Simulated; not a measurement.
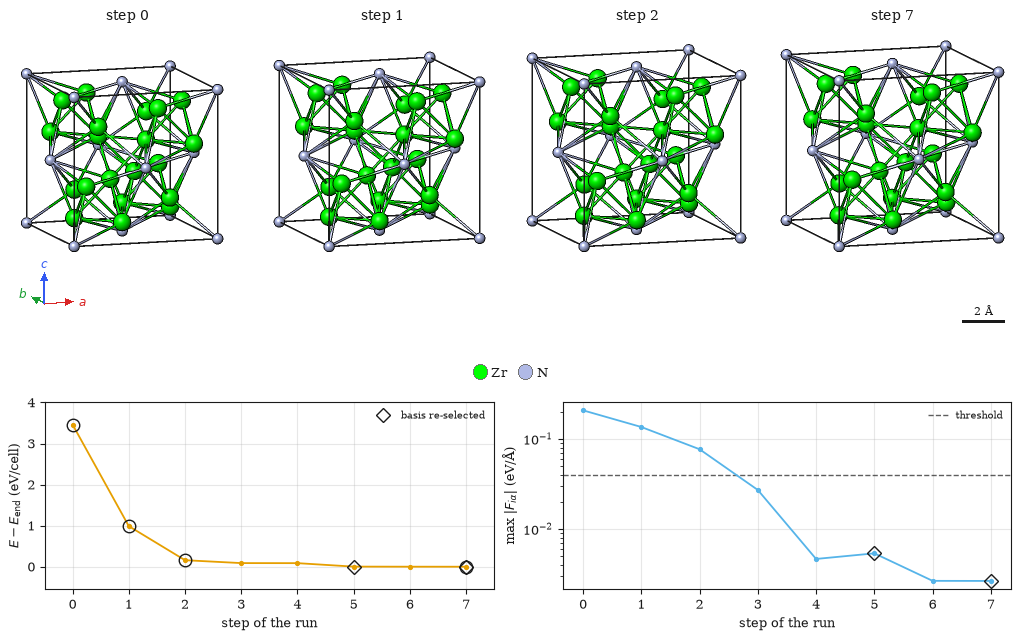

Frames of a relaxation of a crystal of Zr₅N (a generated structure, set up in F-43m) (coarse preliminary run), marked on the history of the run. The picture is a ball-and-stick view of the conventional cell (4 times the calculation's cell), seen slightly off an axis. Lengths and directions refer to the drawn axes.

These are results of an electronic-structure code, DFT PBE, scalar-relativistic, plane waves, PAW, not measurements.

Input
```yaml
crystal:
  lattice:
    - [0.0, 3.62659832, 3.62659832]
    - [3.62659832, 0.0, 3.62659832]
    - [3.62659832, 3.62659832, 0.0]
  atoms:
    - { symbol: Zr, position: [0.62475203, 0.1257439, 0.62475203] }
    - { symbol: Zr, position: [0.25, 0.25, 0.25] }
    - { symbol: Zr, position: [0.1257439, 0.62475203, 0.62475203] }
    - { symbol: Zr, position: [0.62475203, 0.62475203, 0.62475203] }
    - { symbol: Zr, position: [0.62475203, 0.62475203, 0.1257439] }
    - { symbol: "N", position: [0.0, 0.0, 0.0] }
basis:
  ecutwfc: 420
kpoints:
  mp_grid: { grid: [4, 4, 4] }
hamiltonian:
  xc: pbe
scf:
  occupations: { method: gaussian, width: 0.1 }
  lower_state_search: "off"
output:
  forces: true
  stress: true
  eigenvalues: true
relax:
  adjacent_minimum: "off"
  f_tol: 0.04
  max_steps: 70
  cell: { stress_tol: 0.4 }
```

Command:
```bash
dft run input.yaml --threads 1 --pin off --max-ram 2560MiB --backend cpu --events-out ev --progress --plain --runs-dir out
```

> What happens along the run?

The largest moves relative to the cell, 0.031 Å, are those of Zr1, Zr3, Zr4 and Zr5. Zr4 goes along [−1 1 −1]. N stays in place. The drawn cell changes as follows: a = b = c 7.253 → 8.058 Å (+11.1 %); the volume changes by +37.1 %. Some distances before and after: Zr2–N6 3.141 → 3.489 Å, Zr1–N6 3.008 → 3.347 Å, Zr1–Zr3 2.569 → 2.905 Å, Zr1–Zr2 3.006 → 3.335 Å. The space group stays F-43m (No. 216). The energy falls by 3.463 eV per cell of the calculation in 5 accepted moves (7 points after the start). Largest force component: 0.21 eV/Å at the start, 0.0027 eV/Å at the end. Pressure: 39.70 GPa at the start and 0.06 GPa at the end. At 2 points the geometry stayed and the basis and grid were re-selected for the new cell (energy shift of 84.4 meV per cell of the calculation at most each time). Energy changes below include the shifts from bases selected anew. From step 0 to 1: volume +15.3 %, energy −2.474 eV per cell of the calculation. From step 1 to 2: volume +12.4 %, energy −0.830 eV per cell of the calculation. From step 2 to 7: volume +5.8 %, energy −0.159 eV per cell of the calculation.

Time and hardware: the PBE cell relaxation behind this (6 atoms in its input) took 22 s of wall time on one thread of Intel Xeon Platinum 8375C (Ice Lake), with a peak memory of 0.43 GiB. The host was shared, so the time is rough. The program was a development build.
